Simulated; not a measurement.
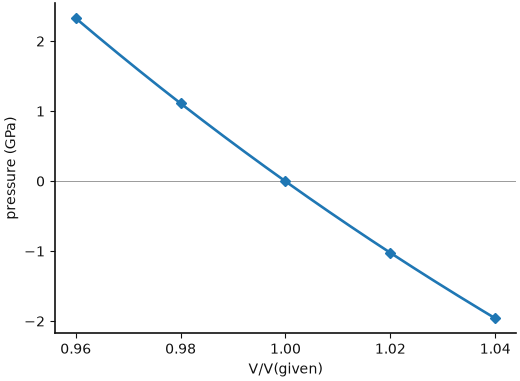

Calculation: periodic Kohn-Sham DFT of a crystal at fixed atoms, scaled to the stated factor times the given cell; pressure positive in compression. Level: PBE.

- method: frozen-core PAW
- relativity: scalar
- k mesh: 13×13×13
- occupations: Fermi–Dirac
- smearing width: 0.05 eV
- wave cutoff: 420 eV
- PAW set: soft_2

Cell as given: a = 3.185 Å, b = 3.185 Å, c = 3.185 Å, α = 109.47°, β = 109.47°, γ = 109.47°; 1 atom.

Caption: Pressure against V/V(given) for Sc, space group Im-3m (No. 229).

V(given) is 24.87 Å³/atom.

The pressure falls from 2.327 GPa at V/V(given) 0.96 to −1.961 GPa at 1.04, and changes sign near 1.00. The volume at zero pressure from a fit of the pressures is 24.9 Å³/atom. The bulk modulus from that fit is 53.4 GPa.

One of the inputs:
```
crystal:
  lattice:
    - [-1.8387250818, 1.8387250818, 1.8387250818]
    - [1.8387250818, -1.8387250818, 1.8387250818]
    - [1.8387250818, 1.8387250818, -1.8387250818]
  atoms:
    - { symbol: Sc, position: [0.0, 0.0, 0.0] }
kpoints:
  mp_grid: { grid: [13, 13, 13] }
  band_path:
    path:
      - [0.0, 0.0, 0.0]
      - [0.5, -0.5, 0.5]
      - [0.0, 0.0, 0.5]
      - [0.0, 0.0, 0.0]
      - [0.25, 0.25, 0.25]
      - [0.5, -0.5, 0.5]
      - [0.25, 0.25, 0.25]
      - [0.0, 0.0, 0.5]
    npoints: 8
scf:
  occupations: { method: fermi_dirac, width: 0.05 }
hamiltonian:
  xc: pbe
  pseudopotentials: { kind: paw }
output:
  forces: true
  stress: true
  eigenvalues: true
  efg: { contact_densities: true }
  populations: true
  bader: true
  dos: { projected: true, de: 0.2, e_range: [-14, 8] }
  write_density: true
  write_potential: true
  elf: true
  volumetric_format: npy
```

Command:
```bash
dft run input.yaml --threads 1 --pin off --max-ram 2048MiB --backend cpu --events-out ev --progress --plain --runs-dir out
```

Run times: 5 timed runs behind this took 1.9 to 7.8 s of wall time each (median 2.4 s), on one thread (processor not recorded). The program was a development build.
